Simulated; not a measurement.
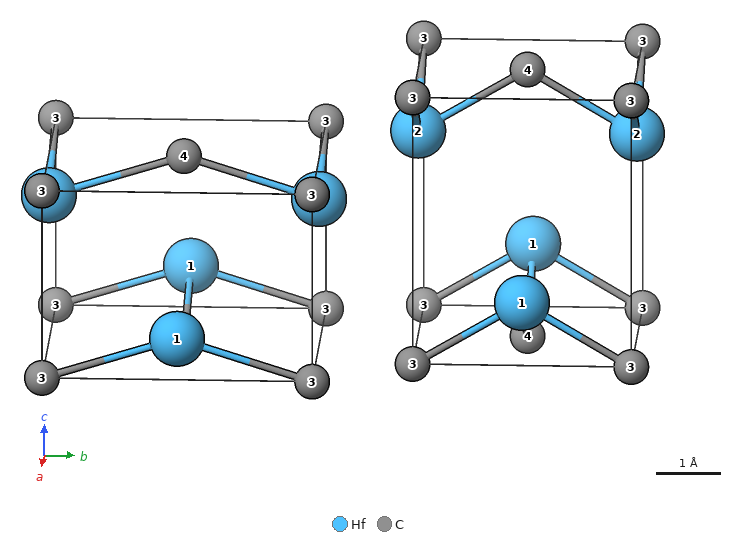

Two geometries of a crystal of HfC (built on the litharge_129 type) (coarse preliminary run), drawn at one scale. One is the start of a relaxation, the other its converged end. Style: ball-and-stick. Shown: the cell of the calculation, from a free direction.

All numbers below come from DFT PBE, scalar-relativistic, plane waves, PAW. Set-up: plane-wave cutoff 420 eV; k-point mesh 6 × 6 × 4; occupations gaussian; smearing width 0.1 eV; no spin polarisation; cell and atoms relaxed; force threshold 0.04 eV/Å; at most 70 steps.

Which geometry has the lower energy?

The left one is the relaxed one. Case: litharge type (P4/nmm, No. 129). After 13 accepted moves (15 points after the start) the energy has fallen by 1265 meV per atom. Largest force component: 2.8 eV/Å at the start, 0.0024 eV/Å at the end. The pressure goes from 62.42 to −0.06 GPa. At 2 points the geometry stayed and the basis and grid were re-selected for the new cell (energy shift of 58.1 meV per atom at most each time). The largest moves relative to the cell, 0.050 Å, are those of Hf1 and Hf2. Hf1 goes along −c. C stays in place. The drawn cell changes as follows: a = b 3.427 → 4.233 Å (+23.5 %), c 4.330 → 3.042 Å (−29.8 %); the volume changes by +7.2 %. Near-neighbour distances that change, for instance: Hf1–Hf1 4.330 → 3.042 Å, Hf1–Hf1 (another image) 3.427 → 4.233 Å, Hf1–C3 1.993 → 2.219 Å, Hf1–Hf2 3.165 → 3.276 Å. Among the angles between lasting bonds that change: Hf1–C3–Hf1 118.6° → 145.1°, Hf1–C3–Hf2 105.1° → 95.2°. The space group stays P4/nmm (No. 129).

The PBE cell relaxation behind this (4 atoms in its input) took 73 s of wall time on one thread of Arm Neoverse V1, with a peak memory of 0.36 GiB. Command: `dft run input.yaml --threads 1 --pin off --max-ram 2560MiB --backend cpu --events-out ev --progress --plain --runs-dir out`. The host was shared with other jobs. The program was a development build.
